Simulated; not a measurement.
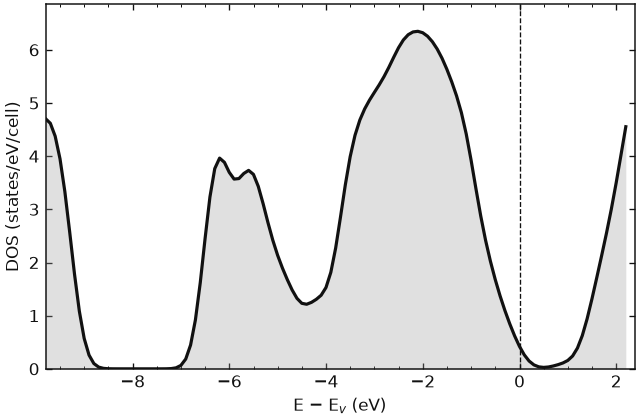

Density of states. Energies are counted from the top of the valence band. The DOS curve is built from the levels of the k mesh with Gaussians 0.55 eV wide, which also blur the band edges; ripples of that width can come from the mesh.

Structure: InGaP₂ (ordered alloy on zincblende lattice), space group R3m (No. 160), 8 atoms in the primitive cell, relaxed with r2SCAN; a = 4.014 Å, c = 39.520 Å (hexagonal axes).

PBE, built-in PAW set, no spin polarisation, no spin-orbit coupling, 8×8×8 k mesh, 420 eV cutoff, Fermi-Dirac smearing of 0.02 eV.

Q: Is there a gap at the Fermi level, and how wide?

A: There is a gap; over the k points computed it is 0.76 eV (direct to within 0.02 eV).

Spin-orbit coupling is left out, which matters for In. LDA, GGA and most meta-GGA functionals understate gaps. The cell was built by a generator and needn't be a form met in nature.

Cost: the PBE band structure behind this (8 atoms in its input) took 25 s of wall time on 4 threads of Arm Neoverse V1, with a peak memory of 0.85 GiB. The host was shared with other jobs. The program was a development build.
